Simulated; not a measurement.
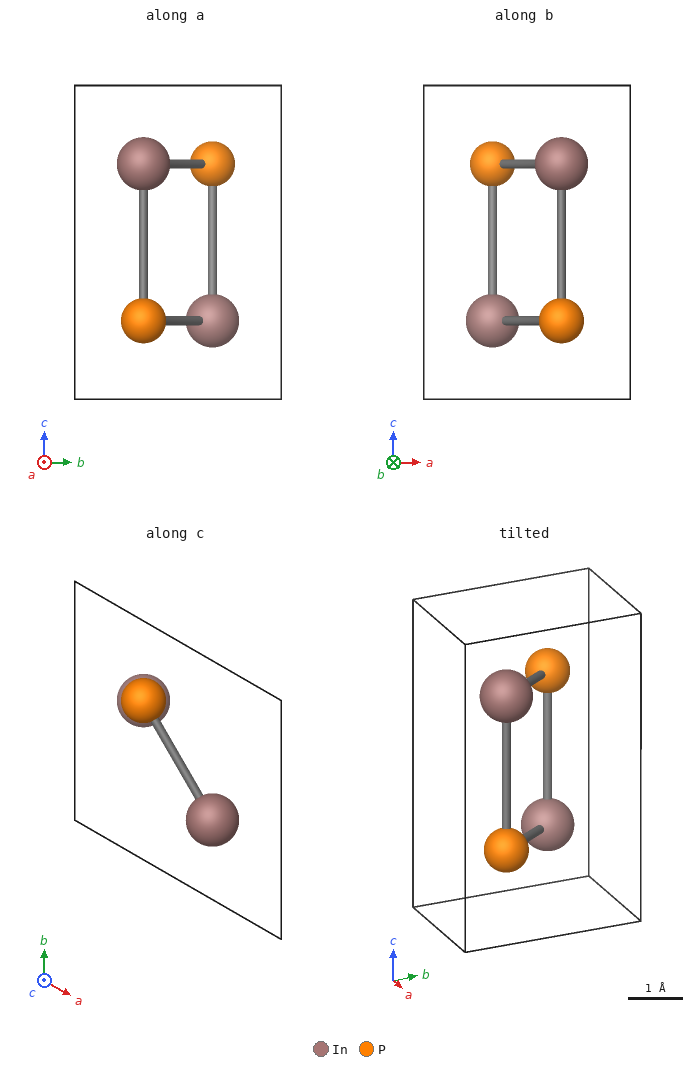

Drawn in the ball-and-stick manner and seen along the a axis, along the b axis, along the c axis and slightly off an axis. The edges of the conventional unit cell are marked.

Lattice parameters: a = 4.4775 Å, b = 4.4775 Å, c = 5.8809 Å, α = 90.000°, β = 90.000°, γ = 120.000°.

**Give the structure in the form of a CIF in P1 with every atom of the cell.**

```cif
data_structure
_symmetry_space_group_name_H-M 'P 1'
_symmetry_Int_Tables_number 1
_cell_length_a 4.4775
_cell_length_b 4.4775
_cell_length_c 5.8809
_cell_angle_alpha 90.000
_cell_angle_beta 90.000
_cell_angle_gamma 120.000
_cell_volume 102.10
loop_
_atom_site_label
_atom_site_type_symbol
_atom_site_fract_x
_atom_site_fract_y
_atom_site_fract_z
_atom_site_occupancy
In1 In 0.3333 0.6667 0.2500 1
In2 In 0.6667 0.3333 0.7500 1
P1 P 0.6667 0.3333 0.2500 1
P2 P 0.3333 0.6667 0.7500 1
```

The cell started as a structure type filled with these elements by a generator (whether the compound takes this form wasn't checked). Atoms and cell were optimised with DFT, PBE, plane waves, PAW.

Timing: the PBE relaxation behind this (4 atoms in its input) took 52 s on 2 threads of Intel Xeon at 2.5 GHz (Skylake/Cascade Lake), with a peak memory of 0.41 GiB. Command: `dft run input.yaml --threads 2 --pin off --max-ram 2211MiB --backend cpu --events-out ev --progress --plain --runs-dir out`. The host was shared with other jobs. The program was a development build.
